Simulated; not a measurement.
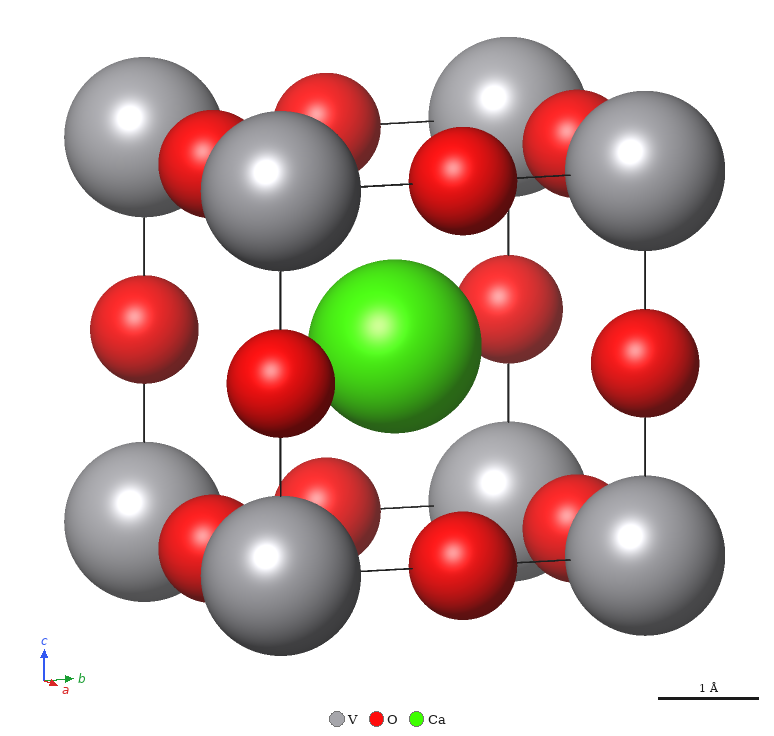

The image is a spheres-only drawing of a crystal, viewed slightly off an axis. The frame is the simulation cell; atoms at its boundary are shown with their periodic copies.

```xyz
5
Lattice="3.9276 0.0000 0.0000 0.0000 3.9276 0.0000 0.0000 0.0000 3.9276" Properties=species:S:1:pos:R:3 pbc="T T T"
V     0.0000    0.0000    0.0000
O     1.9638    0.0000    0.0000
O     0.0000    1.9638    0.0000
O     0.0000    0.0000    1.9638
Ca    1.9638    1.9638    1.9638
```

The calculation used DFT, PAW plane waves, PBE, with plane waves up to 420 eV, 6×6×6 k-mesh, Fermi-Dirac smearing of 0.1 eV, collinear spins. The pressure of the cell is -15 GPa.

**List the Bader charges.**

Ca +1.63 e; V +2.06 e; O -1.23 e.

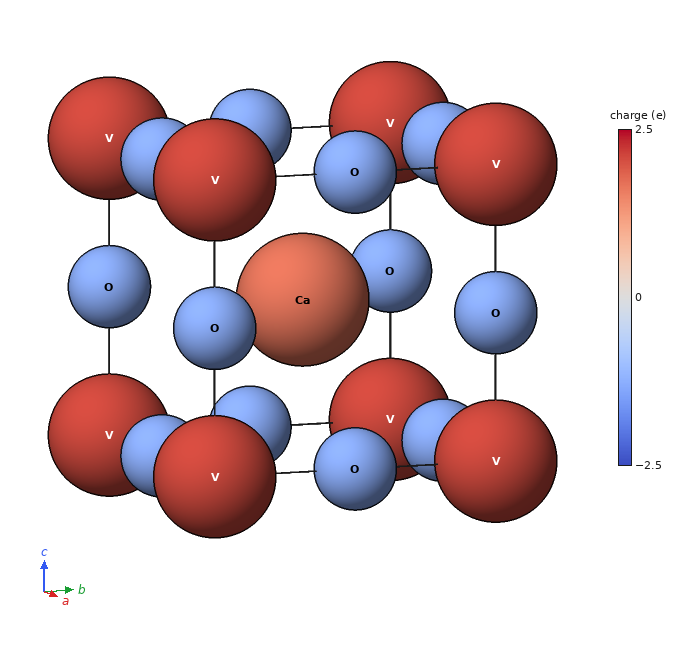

The atoms coloured by those charges.

About the cell: it is a generated cell, made by putting these elements into a known structure type (the compound may or may not exist in this form), and it is unrelaxed. A calculation with the program used it as input.

At this level of theory the cell isn't at rest (stretched, at -15 GPa), so its distances can differ from those at equilibrium, the more so the softer the solid.

Run time: the run behind this (5 atoms in its input) needed 33 s of wall time on one thread (processor not recorded). The program was a development build.
